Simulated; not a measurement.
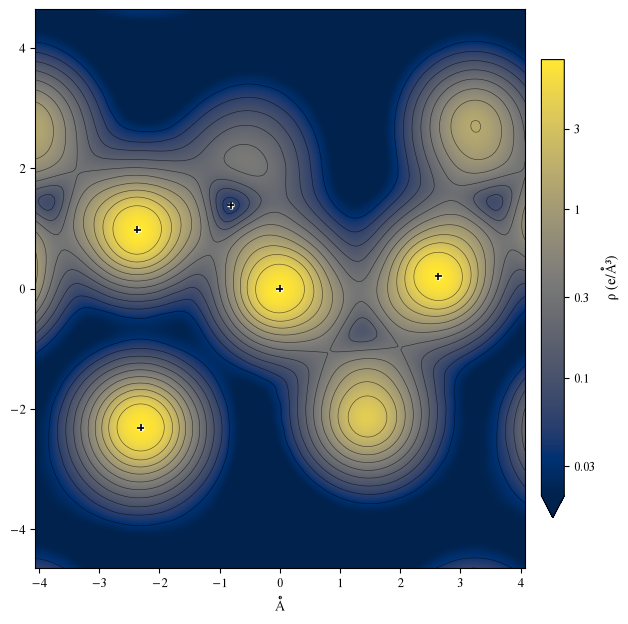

The valence electron density on a plane through atoms (crosses mark nuclei in the plane).

Method: DFT, r2SCAN, plane-wave PAW, default files, scalar-relativistic.

Candidates:
A. SiO$_{2}$, a = 7.45 Å, b = 7.45 Å, c = 8.58 Å, α = 90.00°, β = 90.00°, γ = 90.00°. Space group P4₃2₁2.
B. CsZr$_{2}$P$_{3}$O$_{12}$, a = 9.67 Å, b = 9.67 Å, c = 9.67 Å, α = 52.67°, β = 52.67°, γ = 52.67°. Space group R-3c; not relaxed (largest force 0.5 eV/Å).
C. GeS$_{2}$, a = 11.68 Å, b = 6.76 Å, c = 12.60 Å, α = 66.50°, β = 32.06°, γ = 81.44°. Space group Fdd2; not relaxed (largest force 0.4 eV/Å).

Question: Which candidate gave the map?

Answer: Candidate A: SiO$_{2}$ on the (100) plane of the conventional cell, which holds Si and O. Si–O (1.61 Å): the density is about 1.3 e/Å³ at the midpoint.

Cost: 3 timed runs behind this (inputs of 18 to 36 atoms) needed 2.2 to 6.5 min of wall time each, on one thread of Arm Neoverse V2. The hosts were shared, so the times are rough. The program was a development build.
